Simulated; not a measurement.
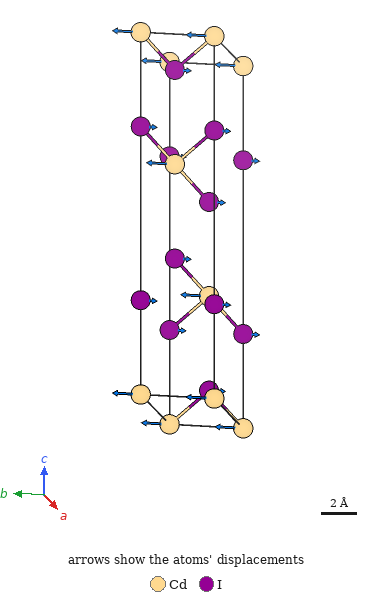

One vibrational mode of a crystal of CdI2 (a generated structure) at the zone centre. Displacements are drawn as blue arrows; their common scale and sign are arbitrary. Style: ball-and-stick. Shown: the conventional cell (3 times the calculation's cell), from a free direction. Lengths and directions refer to the drawn axes.

The calculation used an electronic-structure code, DFT PBE, scalar-relativistic, plane waves, PAW.

Input file:
```yaml
crystal:
  lattice:
    - [2.1655315591, 1.2502702286, 7.8365499943]
    - [-2.1655315591, 1.2502702286, 7.8365499943]
    - [0.0, -2.5005404572, 7.8365499943]
  atoms:
    - { symbol: Cd, position: [0.0, 0.0, 0.0] }
    - { symbol: I, position: [0.7397349691, 0.7397349691, 0.7397349691] }
    - { symbol: I, position: [0.2602650309, 0.2602650309, 0.2602650309] }
basis:
  ecutwfc: 420
kpoints:
  mp_grid: { grid: [6, 6, 6] }
hamiltonian:
  xc: pbe
scf:
  occupations: { method: fixed }
output:
  eigenvalues: true
phonons:
  method: dfpt
  dielectric: true
  rigid_motions: translations
  eigenvectors: true
  qmesh: [2, 2, 2]
  temperatures: { t_max: 1000, t_step: 100 }
  qpath:
    path:
      - [[0.0, 0.0, 0.0], [0.5, 0.5, 0.5], [0.81636392, 0.18363608, 0.5]]
      - [[0.5, -0.18363608, 0.18363608], [0.5, 0.0, 0.0], [0.0, 0.0, 0.0], [0.34181804, -0.34181804, 0.0]]
      - [[0.65818196, 0.0, 0.34181804], [0.5, 0.0, 0.5], [0.0, 0.0, 0.0]]
    npoints: 8
```

Command:
```bash
dft run input.yaml --threads 1 --pin off --max-ram 2560MiB --backend cpu --events-out ev --progress --plain --runs-dir out
```

Frequencies are those without the non-analytic (LO–TO) term.

### Describe the mode and give its frequency.

This is the E_u mode (doubly degenerate; one member of the set is drawn) at 74 cm⁻¹, optical level 2 of 4, counted from below, infrared-active by symmetry. The Cd sublattice moves against the I sublattice, along b; the kinetic energy is shared as Cd 69 %, I 31 %. Its infrared intensity is 5.3 (D/Å)²/amu for the set.

Time and hardware: the PBE phonon run behind this needed 15 min (wall time) on one thread of Intel Xeon Platinum 8488C (Sapphire Rapids), with a peak memory of 1.7 GiB. The host was shared with other jobs. The program was a development build.
